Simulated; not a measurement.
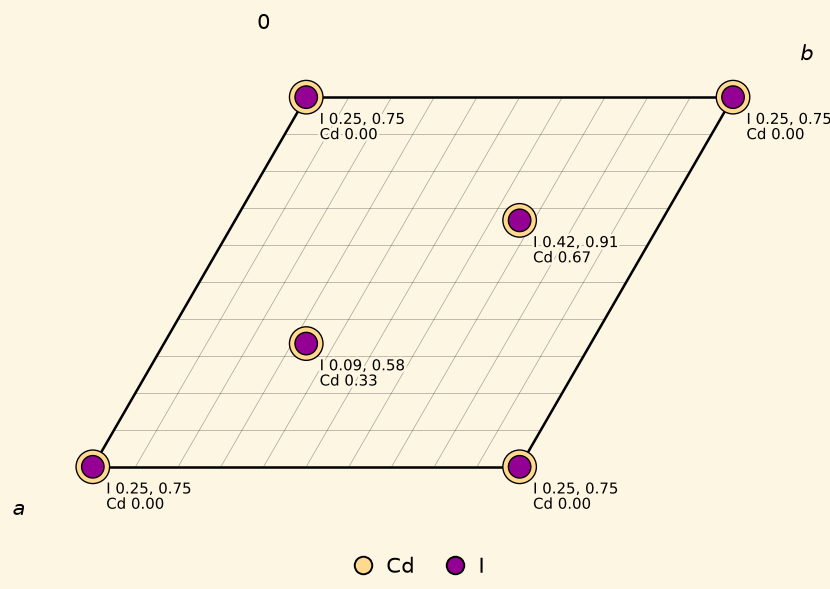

Plan of a unit cell projected along c (a down the page, b across); the numbers are heights as fractions of c, and atoms on the cell's edges are repeated. The grid marks tenths of a and b. Source: coordinates from a relaxation (final pressure about 2 GPa) with DFT, PAW plane waves, pbe, spin-orbit; the starting structure was generated, so it need not be a known form of this composition. All values are computed from the atomic coordinates in the standard setting (tolerance 0.002 Å).

a = 4.302 Å, b = 4.302 Å, c = 19.510 Å, α = 90.00°, β = 90.00°, γ = 120.00°.

What does the cell contain?

3 Cd, 6 I: CdI2, Z = 3.

Give the fractional coordinates of all atoms, to two places.

```csv
atom,x,y,z
Cd,0.00,0.00,0.00
I,0.33,0.67,0.91
I,0.00,0.00,0.75
Cd,0.67,0.33,0.33
I,0.00,0.00,0.25
I,0.67,0.33,0.09
Cd,0.33,0.67,0.67
I,0.67,0.33,0.58
I,0.33,0.67,0.42
```

The run behind this (3 atoms in its input) took 2.8 min of wall time on 2 threads of Arm Neoverse N1, with a peak memory of 0.8 GiB. The host was shared, so the time is rough. The program was a development build.
